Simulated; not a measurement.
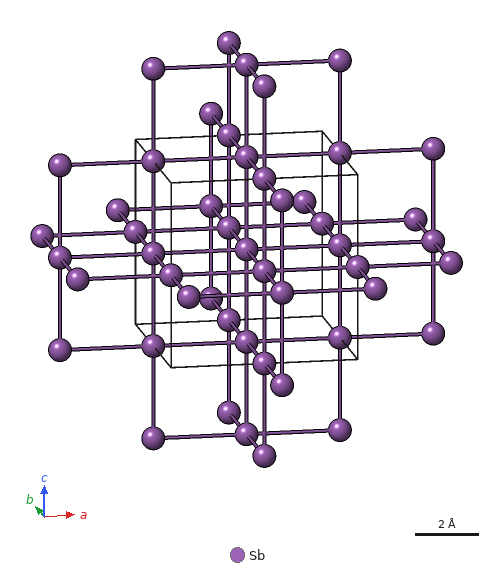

Solid Sb (a generated structure, set up in Pm-3m), before the relaxation. Style: ball-and-stick. Shown: the cell of the calculation, from a free direction.

Method: DFT PBE, scalar-relativistic, plane waves, PAW.

Input file:
```yaml
crystal:
  lattice:
    - [6.091179529, 0.0, 0.0]
    - [0.0, 6.091179529, 0.0]
    - [0.0, 0.0, 6.091179529]
  atoms:
    - { symbol: Sb, position: [0.5, 0.5, 0.0] }
    - { symbol: Sb, position: [0.0, 0.5, 0.5] }
    - { symbol: Sb, position: [0.5, 0.0, 0.5] }
    - { symbol: Sb, position: [0.5, 0.5, 0.5] }
    - { symbol: Sb, position: [0.5, 0.0, 0.0] }
    - { symbol: Sb, position: [0.0, 0.5, 0.0] }
    - { symbol: Sb, position: [0.0, 0.0, 0.5] }
basis:
  ecutwfc: 420
kpoints:
  mp_grid: { grid: [6, 6, 6] }
hamiltonian:
  xc: pbe
scf:
  occupations: { method: gaussian, width: 0.1 }
output:
  forces: true
  stress: true
  eigenvalues: true
relax:
  adjacent_minimum: "off"
  f_tol: 0.01
  max_steps: 80
  cell: { stress_tol: 0.05 }
```

Run as
```bash
dft run input.yaml --threads 1 --pin off --max-ram 2048MiB --backend cpu --events-out ev --progress --plain --runs-dir out
```

What does the optimiser find from here?

The atoms keep their places relative to the cell (all moves are under 0.005 Å). Cell: a = b = c 6.091 → 6.122 Å (+0.5 %). Volume +1.5 %. Some distances before and after: Sb1–Sb4 3.046 → 3.061 Å. The space group stays Pm-3m (No. 221). After 2 accepted moves (3 points after the start) the energy has fallen by 1.1 meV per atom. All forces vanish by symmetry, so only the cell relaxes. The pressure goes from 0.73 to −0.01 GPa. At 1 point the geometry stayed and the basis and grid were re-selected for the new cell (energy shift of 0.1 meV per atom at most each time). Cost: 38 s on 1 thread of Intel(R) Xeon(R) 6975P-C (Granite Rapids), on a shared host, peak memory 0.62 GiB.

The structure at the end:

```
CELL_PARAMETERS angstrom
6.12236 0.00000 0.00000
0.00000 6.12236 0.00000
0.00000 0.00000 6.12236
ATOMIC_POSITIONS crystal
Sb 0.50000 0.50000 0.00000
Sb 0.00000 0.50000 0.50000
Sb 0.50000 0.00000 0.50000
Sb 0.50000 0.50000 0.50000
Sb 0.50000 0.00000 0.00000
Sb 0.00000 0.50000 0.00000
Sb 0.00000 0.00000 0.50000
```
